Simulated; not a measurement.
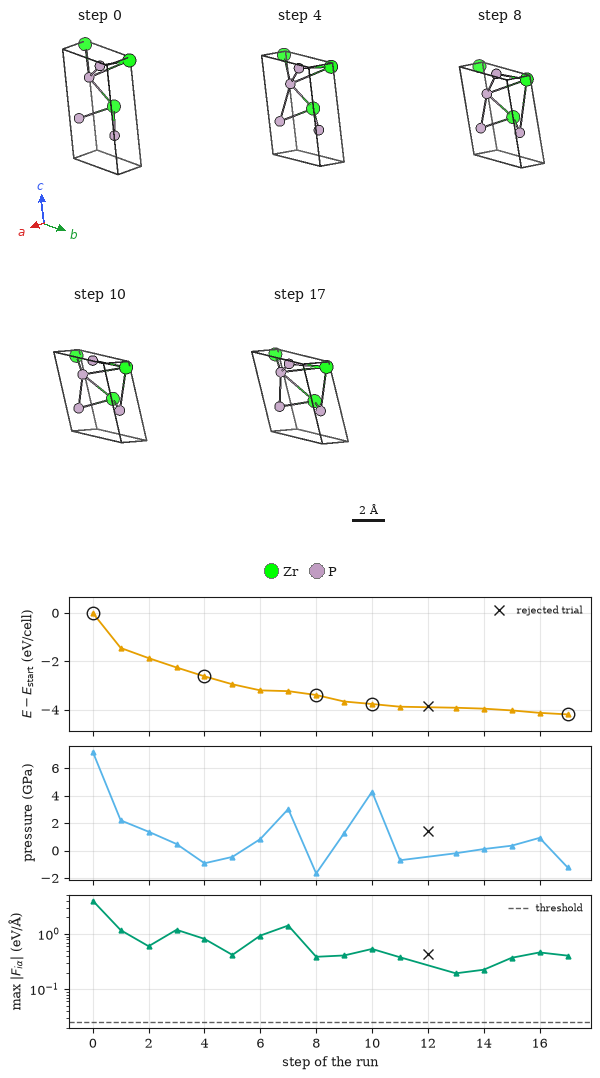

Frames of a relaxation of crystalline ZrP₂ (a generated structure, set up in P1) (coarse preliminary run), marked on the history of the run. A ball-and-stick model of the cell of the calculation, reduced to other axes, seen slightly off an axis. Lengths and directions refer to the drawn axes.

Method: DFT PBE, scalar-relativistic, plane waves, PAW.

Input file:
```yaml
crystal:
  lattice:
    - [0.0202845132, 3.0745554634, 3.0240487867]
    - [3.0327066902, 3.1016208224, -0.0067808458]
    - [-3.0128026308, 6.1901184313, -3.0853408045]
  atoms:
    - { symbol: Zr, position: [0.5271959749, 0.508358027, 0.4756835395] }
    - { symbol: Zr, position: [0.0318040475, -0.0065364335, 0.9708802202] }
    - { symbol: P, position: [0.2682319107, 0.4490340822, 0.9131154895] }
    - { symbol: P, position: [0.8555761491, 0.8697386271, 0.3623056364] }
    - { symbol: P, position: [0.8127187782, 0.7261040776, 0.7473113674] }
    - { symbol: P, position: [0.2544731396, 0.2033016196, 0.2807037469] }
basis:
  ecutwfc: 420
kpoints:
  mp_grid: { grid: [6, 6, 6] }
hamiltonian:
  xc: pbe
scf:
  occupations: { method: gaussian, width: 0.2 }
  lower_state_search: "off"
output:
  forces: true
  stress: true
  eigenvalues: true
relax:
  adjacent_minimum: "off"
  f_tol: 0.025
  max_steps: 60
  cell: { stress_tol: 0.25 }
```

Command:
```bash
dft run input.yaml --threads 1 --pin off --max-ram 2560MiB --backend cpu --events-out ev --progress --plain --runs-dir out
```

> What happens along the run?

The run was cut off at its time limit before the relaxation converged, so the last structure is only a point on the way. Over 16 accepted moves (17 points after the start) the energy falls by 4.191 eV per cell of the calculation. Largest force component: 4 eV/Å at the start, 0.41 eV/Å at the end. Pressure: 7.20 GPa at the start and −1.22 GPa at the end. The line search rejected the trial step at point 12 of the run, counted from 0. The largest move relative to the cell is that of P3, 0.96 Å along [−1 −2 0]. By element the largest moves are P 0.96 Å, Zr 0.54 Å. Cell: a 4.273 → 4.935 Å (+15.5 %), b 4.313 → 4.929 Å (+14.3 %), c 7.454 → 6.274 Å (−15.8 %), α 89.9° → 80.2°, β 74.0° → 54.5°, γ 60.7° → 60.5°. Volume −6.1 %. Among the contacts that change: Zr2–P6 4.886 → 2.792 Å, Zr1–P3 4.482 → 2.698 Å, Zr2–P6 (another image) 3.279 → 4.373 Å, Zr2–P6 (another image) 3.340 → 4.427 Å. New near contacts form: Zr1–P3 (4.48 → 2.70 Å), Zr2–P6 (another periodic image) (4.89 → 2.79 Å). Near contacts open: Zr2–P6 (3.28 → 4.37 Å), Zr2–P6 (3.34 → 4.43 Å). Bond angles that change, for instance: Zr1–P6–Zr2 167.1° → 129.7°, Zr1–P4–Zr2 103.3° → 139.9°, Zr1–P3–P5 65.8° → 99.9°. The space group stays P1 (No. 1). From step 0 to 4: Zr2 moves most (0.79 Å), volume −0.2 %, energy −2.618 eV per cell of the calculation. From step 4 to 8: P3 moves most (0.35 Å), volume −6.3 %, energy −0.771 eV per cell of the calculation. From step 8 to 10: P5 moves most (0.38 Å), volume −7.6 %, energy −0.373 eV per cell of the calculation. From step 10 to 17: P3 moves most (0.75 Å), volume +8.7 %, energy −0.429 eV per cell of the calculation.

Run time: the PBE cell relaxation behind this (6 atoms in its input) was stopped at its time limit after 9.7 min of wall time on one thread of Arm Neoverse V2, with a peak memory of 0.57 GiB. The host was shared, so the time is rough. The program was a development build.
